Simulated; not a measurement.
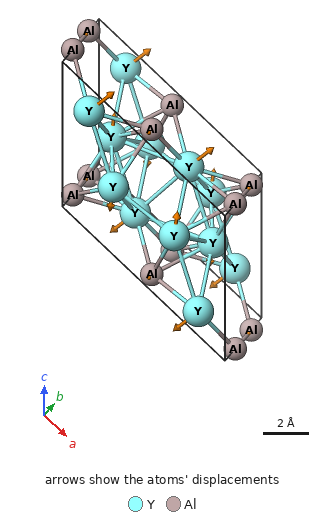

Phonons of a crystal of Y2Al (a generated structure), at the zone centre. The optical levels lie at 62, 82, 89, 91, 104, 108, 111, 123, 131, 207, 211, 215, 232 (×2), 245 cm⁻¹. One mode is drawn. The orange arrows give the relative displacements of the atoms. Style: ball-and-stick. Shown: the conventional cell (2 times the calculation's cell), slightly off an axis. Lengths and directions refer to the drawn axes.

Method: DFT PBE, scalar-relativistic, plane waves, PAW. (plane-wave cutoff 420 eV; k-point mesh 8 × 8 × 8; occupations fermi dirac; smearing width 0.15 eV; no spin polarisation)

The frequencies depend somewhat on the k-mesh and the smearing.

> To which level does it belong?

The level at 131 cm⁻¹. This is the A_g mode, optical level 9 of 14, counted from below, Raman-active by symmetry. Atoms of one kind move against one another, with no net shift of any sublattice; the kinetic energy is shared as Y 99 %, Al 1 %.

Cost: the PBE phonon run behind this took 15 min (wall time) on 4 threads of Arm Neoverse V2, with a peak memory of 3.4 GiB. Command: `dft run input.yaml --threads 4 --pin off --max-ram 8192MiB --backend cpu --events-out ev --progress --plain --runs-dir out`. The host was shared with other jobs. The program was a development build.
